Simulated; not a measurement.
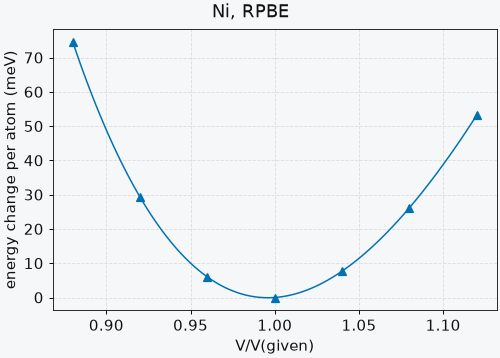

The plot gives the computed energy change per atom against V/V(given) for Ni, space group Fd-3m (No. 227).

Structure:
```cif
data_structure
_symmetry_space_group_name_H-M 'P 1'
_symmetry_Int_Tables_number 1
_cell_length_a 3.6492
_cell_length_b 3.6492
_cell_length_c 3.6492
_cell_angle_alpha 60.000
_cell_angle_beta 60.000
_cell_angle_gamma 60.000
_cell_volume 34.36
loop_
_atom_site_label
_atom_site_type_symbol
_atom_site_fract_x
_atom_site_fract_y
_atom_site_fract_z
_atom_site_occupancy
Ni1 Ni 0.12500 0.12500 0.12500 1
Ni2 Ni 0.87500 0.87500 0.87500 1
```

How it was computed, with an electronic-structure code: plane-wave DFT, scalar-relativistic PAW made under PBE with cores redone for the functional, no dispersion; the given relaxed cell is scaled uniformly, energy at zero smearing counts from the unscaled cell, pressure at the given Fermi-Dirac smearing is positive in compression. Level: RPBE, no spin polarisation.

```csv
setting,value
wave cutoff,420 eV
smearing width,0.1 eV
k mesh,12×12×12
```

V(given) is 17.18 Å³/atom.

From this curve and the settings, what does the calculation give for the pressure at the same points?

The pressure falls from 13.90 GPa at V/V(given) 0.88 to −6.86 GPa at 1.12, and changes sign near 1.00.

```
V/V(given)  pressure (GPa)
      0.88           13.90
      0.92            8.13
      0.96            3.58
      1.00           -0.02
      1.04           -2.87
      1.08           -5.11
      1.12           -6.86
```

Keep in mind: held non-magnetic: a magnetic state may lie lower.

Time and hardware: 7 timed runs behind this (RPBE equation of state; inputs of 2 atoms) needed 1.9 to 3.6 s of wall time each (median 2.8 s), on 2 threads of Arm Neoverse N1. The hosts were shared, and the program was a development build.
